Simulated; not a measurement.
**MgSnO3: the cell at several levels of theory**

Cell and atoms of MgSnO3 (ilmenite) are relaxed in turn with PBE and r2SCAN. This is a trial cell built on a prototype, not taken from a measured structure, and it needn't be the compound's ground state.

Program: an electronic-structure code. PAW datasets, plane waves, zero pressure. The cell comes from a prototype generator: it can be a known phase or a hypothetical one. Spin polarisation is off.

### Step 1. The structure to begin with

This is the cell as the run starts from it, not yet at rest; its lengths are not the crystal's.

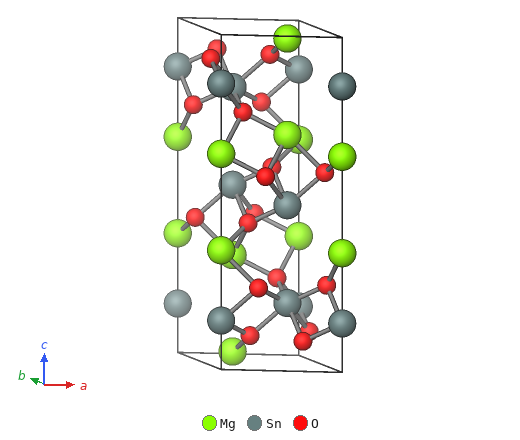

The cell seen slightly off an axis (magnesium green, tin teal, oxygen red). The conventional cell is drawn.

Structure file:

```cif
data_structure
_symmetry_space_group_name_H-M 'P 1'
_symmetry_Int_Tables_number 1
_cell_length_a 5.5133
_cell_length_b 5.5133
_cell_length_c 5.5133
_cell_angle_alpha 54.818
_cell_angle_beta 54.818
_cell_angle_gamma 54.818
_cell_volume 104.20
loop_
_atom_site_label
_atom_site_type_symbol
_atom_site_fract_x
_atom_site_fract_y
_atom_site_fract_z
_atom_site_occupancy
Mg1 Mg 0.64400 0.64400 0.64400 1
Mg2 Mg 0.35600 0.35600 0.35600 1
Sn1 Sn 0.85400 0.85400 0.85400 1
Sn2 Sn 0.14600 0.14600 0.14600 1
O1 O 0.77800 0.43800 0.04900 1
O2 O 0.04900 0.77800 0.43800 1
O3 O 0.56200 0.95100 0.22200 1
O4 O 0.43800 0.04900 0.77800 1
O5 O 0.22200 0.56200 0.95100 1
O6 O 0.95100 0.22200 0.56200 1
```

### Step 2. Relaxation with PBE

Contents of input.yaml:

```yaml
crystal:
  lattice:
    - [2.537973125, 1.4652994669, 4.66987055]
    - [-2.537973125, 1.4652994669, 4.66987055]
    - [0.0, -2.9305989338, 4.66987055]
  atoms:
    - { symbol: Mg, position: [0.644, 0.644, 0.644] }
    - { symbol: Mg, position: [0.356, 0.356, 0.356] }
    - { symbol: Sn, position: [0.854, 0.854, 0.854] }
    - { symbol: Sn, position: [0.146, 0.146, 0.146] }
    - { symbol: O, position: [0.778, 0.438, 0.049] }
    - { symbol: O, position: [0.049, 0.778, 0.438] }
    - { symbol: O, position: [0.562, 0.951, 0.222] }
    - { symbol: O, position: [0.438, 0.049, 0.778] }
    - { symbol: O, position: [0.222, 0.562, 0.951] }
    - { symbol: O, position: [0.951, 0.222, 0.562] }
kpoints:
  mp_grid: { grid: [6, 6, 6] }
hamiltonian:
  xc: pbe
scf:
  occupations: { method: fermi_dirac, width: 0.02 }
relax:
  f_tol: 0.005
  cell: {}
```

Run with:

```
$ dft run input.yaml --threads 2 --pin off --max-ram 20275MiB --backend cpu --events-out ev --progress --plain --runs-dir out
```

What it wrote:

```text
Engine: dft, x86_64-unknown-linux-gnu
Pseudopotentials: kind: paw
Pseudopotential: Mg, paw, valence charge 10, recommended cutoff 420 eV (normal), Mg.paw
Pseudopotential: Sn, paw, valence charge 14, recommended cutoff 420 eV (normal), Sn.paw
Pseudopotential: O, paw, valence charge 6, recommended cutoff 420 eV (normal), O.paw
Functional definition: PBE
  parameter kappa = 0.804
  parameter beta = 0.06672455060314922
  exchange = pbe_x(kappa = kappa, mu = beta*pi^2/3)
  correlation = pbe_c(beta = beta)
Crystal: 10 atoms, lattice volume = 104.200 Å³
Basis set: ecut = 420 eV, 2073 PW (Γ), exchange–correlation on 80×80×80 points (8 copies of the dense FFT grid, shifted against one another)
Bands: 52, of which v1, the nominal top of the filled ones, is band 42 counted from 1 (41 counted from 0)
Symmetry: 6 space group operations
Space group: R-3 (ITA 148), of the structure as read, at distance tolerance 4.7e-5 Å
k-points: 40 of 216
Non-local potential: Mg, projectors of the file, l = 0: 3, l = 1: 2, l = 2: 1
Non-local potential: Sn, projectors of the file, l = 0: 2, l = 1: 2, l = 2: 2, l = 3: 2
Non-local potential: O, projectors of the file, l = 0: 2, l = 1: 2, l = 2: 1
PAW form: soft (Blöchl's): semilocal exchange-correlation on the pseudo side does not see the compensation charge
PAW one-centre angular grid: Mg, 110 points (default); XC on 64 Gauss nodes
PAW one-centre angular grid: Sn, 590 points (default); XC on 64 Gauss nodes
PAW one-centre angular grid: O, 110 points (default); XC on 64 Gauss nodes
Initial density: superposition of atomic densities (neutral atoms: chi_scale 0, normalization atom), corrected by the library's trained network
Initial wavefunctions: pseudopotential atomic-orbital guess
Functional: x = pbe(κ = 0.804, μ = 0.2195149727645171), c = pbe(β = 0.06672455060314922)
SCF iter   1: F=—  HF=-19303.841968 eV  |F-HF|=—  |Δ(HF+E_count)|=         —  Δρ=1.45e-3  dr2=1.38e-3  ethr=1.77e-3  ⟨swp⟩=7.2  Hψ=9327  notcnv=0  defer=11
preconditioner: auto → Resta (q_TF=auto, 2.632 Å⁻¹)  ε∞=3.3  [insulator: Δε(μ)=4.034 eV  Ē_g=19.758 eV  σ=0.020 eV  W_gap=1.00  n_scr=26 (ndim 8)  ℏωp=30.0 eV  f_vac=0.017  D(μ)=0.00/eV (n_scr^D=0)  ε∞_Penn≈3.3]
SCF iter   2: F=—  HF=-19303.843861 eV  |F-HF|=—  |Δ(HF+E_count)|=   1.89e-3  Δρ=7.43e-4  dr2=2.62e-4  ethr=1.64e-6  ⟨swp⟩=3.0  Hψ=4719  notcnv=0  defer=163
SCF iter   3: F=—  HF=-19303.844388 eV  |F-HF|=—  |Δ(HF+E_count)|=   5.27e-4  Δρ=2.24e-4  dr2=3.15e-5  ethr=3.11e-7  ⟨swp⟩=2.1  Hψ=2765  notcnv=0  defer=163
SCF iter   4: F=—  HF=-19303.844414 eV  |F-HF|=—  |Δ(HF+E_count)|=   2.62e-5  Δρ=5.69e-5  dr2=2.47e-6  ethr=3.76e-8  ⟨swp⟩=2.0  Hψ=2627  notcnv=0  defer=163
SCF iter   5: F=—  HF=-19303.844417 eV  |F-HF|=—  |Δ(HF+E_count)|=   2.55e-6  Δρ=1.58e-5  dr2=2.03e-7  ethr=2.94e-9  ⟨swp⟩=2.3  Hψ=3216  notcnv=0  defer=163
SCF iter   6: F=-19303.844417 eV  HF=-19303.844417 eV  |F-HF|=1.29e-8  |Δ(HF+E_count)|=   1.89e-7  Δρ=5.21e-6  dr2=1.66e-8  ethr=1.19e-10  ⟨swp⟩=5.0  Hψ=7667  notcnv=0
SCF 1 converged in 6 iterations: F = -19303.844417 eV  dr2 = 1.66e-8
relax step   1: F+E_penalty+E_count = -19303.84441675 eV  Δ(F+E_penalty+E_count) = +0.000e0 eV  max|allowed force component| = 3.457e0 eV/Å  Δτ_max = 0.0000 Å  P = +37.089 GPa  Ω = 104.200 Å³  (6 SCF iters, dr2 threshold 1.00e-7 eV, accepted)
Crystal: 10 atoms, lattice volume = 113.883 Å³
Basis set: ecut = 420 eV, 2253 PW (Γ), exchange–correlation on 80×80×80 points (8 copies of the dense FFT grid, shifted against one another)
Initial density: handed on by an earlier stage of this run
Initial wavefunctions: those handed on with the density
iter 1 solved again at ethr=6.78e-4 eV; its pass at ethr=3.10e-3 eV (dr2=5.70e-1 eV) is discarded
SCF iter   1: F=—  HF=-19306.312670 eV  |F-HF|=—  |Δ(HF+E_count)|=         —  Δρ=2.62e-2  dr2=5.73e-1  ethr=6.78e-4  ⟨swp⟩=2.1  Hψ=11461  notcnv=0
preconditioner: auto → Resta (q_TF=auto, 2.593 Å⁻¹)  ε∞=3.4  [insulator: Δε(μ)=2.788 eV  Ē_g=18.623 eV  σ=0.020 eV  W_gap=1.00  n_scr=26 (ndim 8)  ℏωp=28.7 eV  f_vac=0.028  D(μ)=0.00/eV (n_scr^D=0)  ε∞_Penn≈3.4]
SCF iter   2: F=—  HF=-19306.157282 eV  |F-HF|=—  |Δ(HF+E_count)|=   1.55e-1  Δρ=7.14e-3  dr2=3.87e-2  ethr=6.78e-4  ⟨swp⟩=2.1  Hψ=3259  notcnv=0  defer=1
SCF iter   3: F=—  HF=-19306.154837 eV  |F-HF|=—  |Δ(HF+E_count)|=   2.44e-3  Δρ=3.34e-3  dr2=9.40e-3  ethr=4.61e-5  ⟨swp⟩=3.0  Hψ=4054  notcnv=0  defer=4
SCF iter   4: F=—  HF=-19306.155840 eV  |F-HF|=—  |Δ(HF+E_count)|=   1.00e-3  Δρ=6.94e-4  dr2=5.77e-4  ethr=1.12e-5  ⟨swp⟩=2.0  Hψ=3091  notcnv=0  defer=4
SCF iter   5: F=—  HF=-19306.156126 eV  |F-HF|=—  |Δ(HF+E_count)|=   2.85e-4  Δρ=1.85e-4  dr2=3.86e-5  ethr=6.87e-7  ⟨swp⟩=2.8  Hψ=3861  notcnv=0  defer=4
SCF iter   6: F=—  HF=-19306.156164 eV  |F-HF|=—  |Δ(HF+E_count)|=   3.84e-5  Δρ=3.46e-5  dr2=1.71e-6  ethr=4.60e-8  ⟨swp⟩=2.0  Hψ=3008  notcnv=0  defer=4
SCF iter   7: F=-19306.156167 eV  HF=-19306.156167 eV  |F-HF|=8.60e-8  |Δ(HF+E_count)|=   2.43e-6  Δρ=8.12e-6  dr2=7.40e-8  ethr=1.19e-9  ⟨swp⟩=4.4  Hψ=6985  notcnv=0
SCF 2 converged in 7 iterations: F = -19306.156167 eV  dr2 = 7.40e-8
relax step   2: F+E_penalty+E_count = -19306.15616663 eV  Δ(F+E_penalty+E_count) = -2.312e0 eV  max|allowed force component| = 8.758e-1 eV/Å  Δτ_max = 0.0763 Å  P = +5.001 GPa  Ω = 113.883 Å³  energy of the carried Pulay correction = -4.971e-2 eV  (7 SCF iters, dr2 threshold 1.00e-6 eV, accepted)
Crystal: 10 atoms, lattice volume = 115.718 Å³
Basis set: ecut = 420 eV, 2271 PW (Γ), exchange–correlation on 80×80×80 points (8 copies of the dense FFT grid, shifted against one another)
iter 1 solved again at ethr=2.33e-5 eV; its pass at ethr=3.10e-3 eV (dr2=1.96e-2 eV) is discarded
SCF iter   1: F=—  HF=-19306.254216 eV  |F-HF|=—  |Δ(HF+E_count)|=         —  Δρ=5.38e-3  dr2=1.94e-2  ethr=2.33e-5  ⟨swp⟩=3.5  Hψ=9175  notcnv=0
preconditioner: auto → Resta (q_TF=auto, 2.586 Å⁻¹)  ε∞=3.4  [insulator: Δε(μ)=2.659 eV  Ē_g=18.537 eV  σ=0.020 eV  W_gap=1.00  n_scr=32 (ndim 8)  ℏωp=28.5 eV  f_vac=0.024  D(μ)=0.00/eV (n_scr^D=0)  ε∞_Penn≈3.4]
SCF iter   2: F=—  HF=-19306.249918 eV  |F-HF|=—  |Δ(HF+E_count)|=   4.30e-3  Δρ=2.00e-3  dr2=2.17e-3  ethr=2.31e-5  ⟨swp⟩=2.1  Hψ=3190  notcnv=0
SCF iter   3: F=—  HF=-19306.249959 eV  |F-HF|=—  |Δ(HF+E_count)|=   4.10e-5  Δρ=9.01e-4  dr2=5.34e-4  ethr=2.58e-6  ⟨swp⟩=2.0  Hψ=3441  notcnv=0
SCF iter   4: F=—  HF=-19306.250074 eV  |F-HF|=—  |Δ(HF+E_count)|=   1.15e-4  Δρ=1.53e-4  dr2=2.64e-5  ethr=6.36e-7  ⟨swp⟩=2.0  Hψ=2714  notcnv=0
SCF iter   5: F=—  HF=-19306.250093 eV  |F-HF|=—  |Δ(HF+E_count)|=   1.89e-5  Δρ=4.50e-5  dr2=2.19e-6  ethr=3.14e-8  ⟨swp⟩=2.7  Hψ=3598  notcnv=0
SCF iter   6: F=-19306.250095 eV  HF=-19306.250095 eV  |F-HF|=1.42e-7  |Δ(HF+E_count)|=   2.42e-6  Δρ=8.44e-6  dr2=1.09e-7  ethr=1.19e-9  ⟨swp⟩=4.0  Hψ=6962  notcnv=0
SCF 3 converged in 6 iterations: F = -19306.250095 eV  dr2 = 1.09e-7
relax step   3: F+E_penalty+E_count = -19306.25009527 eV  Δ(F+E_penalty+E_count) = -9.393e-2 eV  max|allowed force component| = 5.859e-1 eV/Å  Δτ_max = 0.0254 Å  P = +1.041 GPa  Ω = 115.718 Å³  energy of the carried Pulay correction = -5.864e-2 eV  (6 SCF iters, dr2 threshold 1.00e-6 eV, accepted)
[... from here on, the SCF cycles and remarks between the steps are left out ...]
relax step   4: F+E_penalty+E_count = -19306.27564738 eV  Δ(F+E_penalty+E_count) = -2.555e-2 eV  max|allowed force component| = 7.974e-2 eV/Å  Δτ_max = 0.0526 Å  P = +0.002 GPa  Ω = 116.306 Å³  energy of the carried Pulay correction = -6.147e-2 eV  (6 SCF iters, dr2 threshold 1.00e-6 eV, accepted)
relax step   5: F+E_penalty+E_count = -19306.28069840 eV  Δ(F+E_penalty+E_count) = -5.051e-3 eV  max|allowed force component| = 3.744e-2 eV/Å  Δτ_max = 0.0177 Å  P = -0.113 GPa  Ω = 116.221 Å³  energy of the carried Pulay correction = -6.107e-2 eV  (6 SCF iters, dr2 threshold 1.00e-6 eV, accepted)
relax step   6: F+E_penalty+E_count = -19306.28187726 eV  Δ(F+E_penalty+E_count) = -1.179e-3 eV  max|allowed force component| = 8.881e-3 eV/Å  Δτ_max = 0.0033 Å  P = +0.016 GPa  Ω = 116.149 Å³  energy of the carried Pulay correction = -6.072e-2 eV  (5 SCF iters, dr2 threshold 2.53e-7 eV, accepted)
relax step   7: F+E_penalty+E_count = -19306.28186177 eV  Δ(F+E_penalty+E_count) = +1.549e-5 eV  max|allowed force component| = 6.835e-3 eV/Å  Δτ_max = 0.0006 Å  P = +0.005 GPa  Ω = 116.154 Å³  energy of the carried Pulay correction = -6.074e-2 eV  (5 SCF iters, dr2 threshold 4.93e-9 eV, accepted)
relax step   8: F+E_penalty+E_count = -19306.28183384 eV  Δ(F+E_penalty+E_count) = +2.793e-5 eV  max|allowed force component| = 5.369e-4 eV/Å  Δτ_max = 0.0010 Å  P = -0.003 GPa  Ω = 116.162 Å³  energy of the carried Pulay correction = -6.078e-2 eV  (5 SCF iters, dr2 threshold 2.92e-9 eV, accepted)
relax step   9: F+E_penalty+E_count = -19306.38455348 eV  Δ(F+E_penalty+E_count) = -1.027e-1 eV  max|allowed force component| = 4.015e-3 eV/Å  Δτ_max = 0.0000 Å  P = +1.196 GPa  Ω = 116.162 Å³  stress off target by 1.35e0 GPa  SCF on the basis re-selected at this cell (its energy is not comparable with the rows above)  (7 SCF iters)
relax step  10: F+E_penalty+E_count = -19306.38381811 eV  Δ(F+E_penalty+E_count) = +7.354e-4 eV  max|allowed force component| = 2.312e-2 eV/Å  Δτ_max = 0.0020 Å  P = -0.046 GPa  Ω = 117.039 Å³  energy of the carried Pulay correction = -4.101e-3 eV  (5 SCF iters, dr2 threshold 1.00e-6 eV, accepted)
relax step  11: F+E_penalty+E_count = -19306.38360869 eV  Δ(F+E_penalty+E_count) = +2.094e-4 eV  max|allowed force component| = 1.387e-2 eV/Å  Δτ_max = 0.0028 Å  P = +0.018 GPa  Ω = 117.108 Å³  energy of the carried Pulay correction = -4.436e-3 eV  (6 SCF iters, dr2 threshold 3.34e-8 eV, accepted)
relax step  12: F+E_penalty+E_count = -19306.38379075 eV  Δ(F+E_penalty+E_count) = -1.821e-4 eV  max|allowed force component| = 1.741e-3 eV/Å  Δτ_max = 0.0011 Å  P = +0.001 GPa  Ω = 117.082 Å³  energy of the carried Pulay correction = -4.312e-3 eV  (5 SCF iters, dr2 threshold 1.20e-8 eV, accepted)
iter 1 solved again at ethr=3.51e-8 eV; its pass at ethr=3.10e-3 eV (dr2=2.95e-5 eV) is discarded
SCF iter   1: F=—  HF=-19306.388004 eV  |F-HF|=—  |Δ(HF+E_count)|=         —  Δρ=1.20e-4  dr2=1.07e-6  ethr=3.51e-8  ⟨swp⟩=3.8  Hψ=15225  notcnv=0
preconditioner: auto → Resta (q_TF=auto, 2.581 Å⁻¹)  ε∞=3.4  [insulator: Δε(μ)=2.594 eV  Ē_g=18.460 eV  σ=0.020 eV  W_gap=1.00  n_scr=26 (ndim 8)  ℏωp=28.3 eV  f_vac=0.023  D(μ)=0.00/eV (n_scr^D=0)  ε∞_Penn≈3.4]
SCF iter   2: F=—  HF=-19306.388120 eV  |F-HF|=—  |Δ(HF+E_count)|=   1.15e-4  Δρ=5.96e-5  dr2=2.97e-7  ethr=1.28e-9  ⟨swp⟩=2.0  Hψ=3003  notcnv=0
SCF iter   3: F=—  HF=-19306.388155 eV  |F-HF|=—  |Δ(HF+E_count)|=   3.48e-5  Δρ=1.80e-5  dr2=2.78e-8  ethr=3.54e-10  ⟨swp⟩=2.0  Hψ=2620  notcnv=0
SCF iter   4: F=—  HF=-19306.388158 eV  |F-HF|=—  |Δ(HF+E_count)|=   3.02e-6  Δρ=7.81e-7  dr2=3.02e-10  ethr=3.31e-11  ⟨swp⟩=2.0  Hψ=3085  notcnv=0
SCF iter   5: F=-19306.388158 eV  HF=-19306.388158 eV  |F-HF|=0.00e0  |Δ(HF+E_count)|=   2.53e-9  Δρ=1.13e-7  dr2=1.25e-11  ethr=1.00e-12  ⟨swp⟩=4.7  Hψ=7164  notcnv=0
SCF 13 converged in 5 iterations: F = -19306.388158 eV  dr2 = 1.25e-11
relax step  13: F+E_penalty+E_count = -19306.38815755 eV  Δ(F+E_penalty+E_count) = -4.367e-3 eV  max|allowed force component| = 1.893e-3 eV/Å  Δτ_max = 0.0000 Å  P = +0.022 GPa  Ω = 117.082 Å³  stress off target by 2.48e-2 GPa  SCF on the basis re-selected at this cell (its energy is not comparable with the rows above)  (5 SCF iters)
basis re-selected at this cell: Δ(F+E_penalty+E_count) = -4.367e-3 eV, ΔP = +0.021 GPa vs the last step (what re-selecting the basis moved, of the pressure what is left beyond the Pulay correction that the steps carried, after the strain that the cell walked since its last selection, with what the two solves' SCF thresholds leave and, on support functions, any second-order correction that the steps lacked; it is no measure of the basis error at this ecutwfc). This SCF's stress stands 2.48e-2 GPa from its target on what of the cell is left free (relax.cell.stress_tol is 5.00e-2 GPa) and its largest allowed force component is 1.89e-3 eV/Å (relax.f_tol is 5.00e-3 eV/Å): within both
SCF converged after 5 iterations
Free energy (F): -19306.388158 eV
Harris-Foulkes:  -19306.388158 eV  (|F-HF|=0.00e0)
Internal energy: -19306.388158 eV  (E = F + TS)
E sigma→0 (E₀):  -19306.388158 eV
Fermi energy:    8.982802 eV
--- Per-component energies (eV) ---
  E_band       = -774.108836
  E_kinetic    = 1586.737174
  E_local      = -6400.665003  (includes V_loc(G=0)·N_el)
  E_nonlocal   = 418.920308
  E_hartree    = 2732.940279
  E_xc         = -1263.727344
  E_vxc        = -831.125311  (∫ρ·V_xc dr)
  E_paw        = -9827.532085  (= ΣΔE_a)
  E_vpaw       = -1013.871316  (= ΣTr[D̂ρ^β])
  E_aug_tail   = 0.014639  (compensation charges beyond the density's cutoff)
  E_ewald      = -6553.076126
  E_smearing   = -0.000000  (= −TS)
  E_closure    = -0.000000  (closes the sum)
  Σ components = -19306.388158   (vs F -19306.388158, Δ=0.00e0)
--- Forces (eV/Å), atoms counted from 1 ---
  atom   1  Mg     0.00000000     0.00000000    -0.00001359
  atom   2  Mg    -0.00000000    -0.00000000     0.00001359
  atom   3  Sn     0.00000000     0.00000000    -0.00189268
  atom   4  Sn    -0.00000000    -0.00000000     0.00189268
  atom   5  O     -0.00081946    -0.00011084     0.00012012
  atom   6  O      0.00050572    -0.00065425     0.00012012
  atom   7  O     -0.00031374    -0.00076510    -0.00012012
  atom   8  O      0.00031374     0.00076510     0.00012012
  atom   9  O      0.00081946     0.00011084    -0.00012012
  atom  10  O     -0.00050572     0.00065425    -0.00012012
  max |Σ_I F_I| component: 7.18e-18 eV/Å
--- Stress (GPa, compression-positive) ---
        0.024830      -0.000001       0.000000
        0.000001       0.024830      -0.000000
        0.000000      -0.000000       0.015816
  P = ⅓ Tr σ = 0.0218 GPa (0.218 kbar)
--- Relaxed structure (11 steps of the walk, 11 accepted, 2 SCFs on fresh bases) ---
  F+E_penalty+E_count = -19306.38815755 eV   max|allowed force component| = 1.893e-3 eV/Å   (the final SCF, on the basis selected at the relaxed cell)
  cell:  # Å, volume = 117.0820 Å³
    - [2.664325439386248, 1.5382490096384183, 4.761293298197301]
    - [-2.664325439386248, 1.5382490096384183, 4.761293298197301]
    - [-3.1222331731237543e-18, -3.0764980192768365, 4.761293298197301]
  atoms:
    - { symbol: Mg, position: [0.6430089429176276, 0.6430089429176276, 0.6430089429176276] }
    - { symbol: Mg, position: [0.35699105708237255, 0.35699105708237255, 0.35699105708237255] }
    - { symbol: Sn, position: [0.8524159774861887, 0.8524159774861887, 0.8524159774861887] }
    - { symbol: Sn, position: [0.14758402251381117, 0.14758402251381117, 0.14758402251381117] }
    - { symbol: O, position: [0.7565711657618028, 0.4481141723034355, 0.048537172068426615] }
    - { symbol: O, position: [0.048537172068426504, 0.7565711657618028, 0.4481141723034353] }
    - { symbol: O, position: [0.5518858276965648, 0.9514628279315734, 0.24342883423819717] }
    - { symbol: O, position: [0.44811417230343537, 0.04853717206842639, 0.7565711657618028] }
    - { symbol: O, position: [0.24342883423819722, 0.5518858276965647, 0.9514628279315736] }
    - { symbol: O, position: [0.9514628279315734, 0.24342883423819728, 0.5518858276965647] }
```

It took 44 s on 2 threads of AMD EPYC 7R13 (Zen 3), shared host; peak memory 0.73 GiB.

The path of the relaxation:

| step | energy change (meV/atom) | largest force (eV/Å) | pressure (GPa) | volume (Å³/atom) |
| --- | --- | --- | --- | --- |
| 1 | 0.0 | 3.4575 | 37.09 | 10.420 |
| 2 | -231.2 | 0.8758 | 5.00 | 11.388 |
| 3 | -240.6 | 0.5859 | 1.04 | 11.572 |
| 4 | -243.1 | 0.0797 | 0.00 | 11.631 |
| 5 | -243.6 | 0.0374 | -0.11 | 11.622 |
| 6 | -243.7 | 0.0089 | 0.02 | 11.615 |
| 7 | -243.7 | 0.0068 | 0.01 | 11.615 |
| 8 | -243.7 | 0.0005 | 0.00 | 11.616 |
| 9 | -254.0 | 0.0040 | 1.20 | 11.616 |
| 10 | -253.9 | 0.0231 | -0.05 | 11.704 |
| 11 | -253.9 | 0.0139 | 0.02 | 11.711 |
| 12 | -253.9 | 0.0017 | 0.00 | 11.708 |
| 13 | -254.4 | 0.0019 | 0.02 | 11.708 |

Steps 9, 13 solve the same cell on a plane-wave basis chosen anew, so the energy can jump there without a move.

The table lists every geometry solved, with passes on a fresh basis, whose energies don't compare exactly with the rows above.

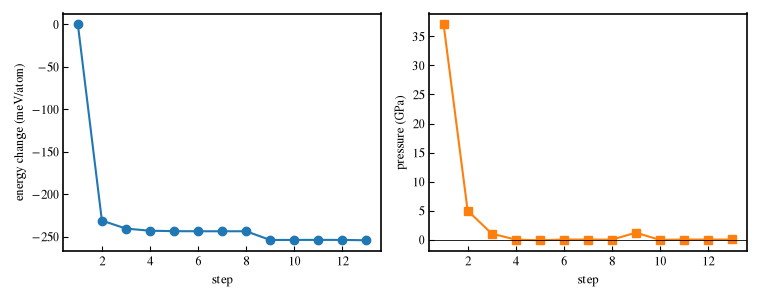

Energy and pressure along the relaxation.

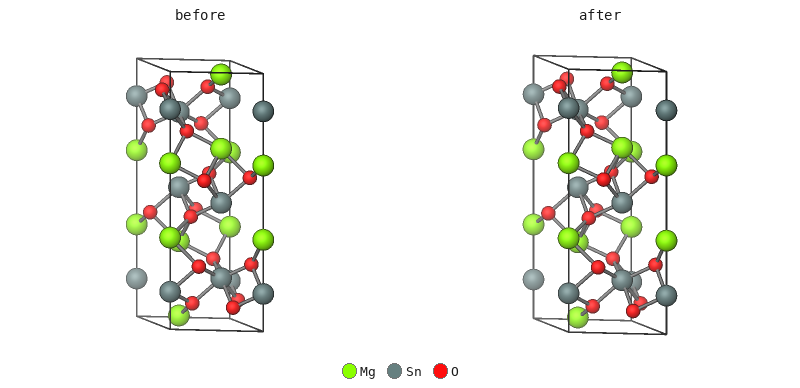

Before and after, at one scale.

|  | before | after | change |
| --- | --- | --- | --- |
| a (Å) | 5.076 | 5.329 | +4.98 % |
| c (Å) | 14.010 | 14.284 | +1.96 % |
| volume (Å³/atom) | 10.420 | 11.708 | +12.36 % |
| shortest distance (Å) | 1.868 | 2.058 | +10.20 % |
| space group | R-3 | R-3 | same |

(Continued in part 2 of 2.)
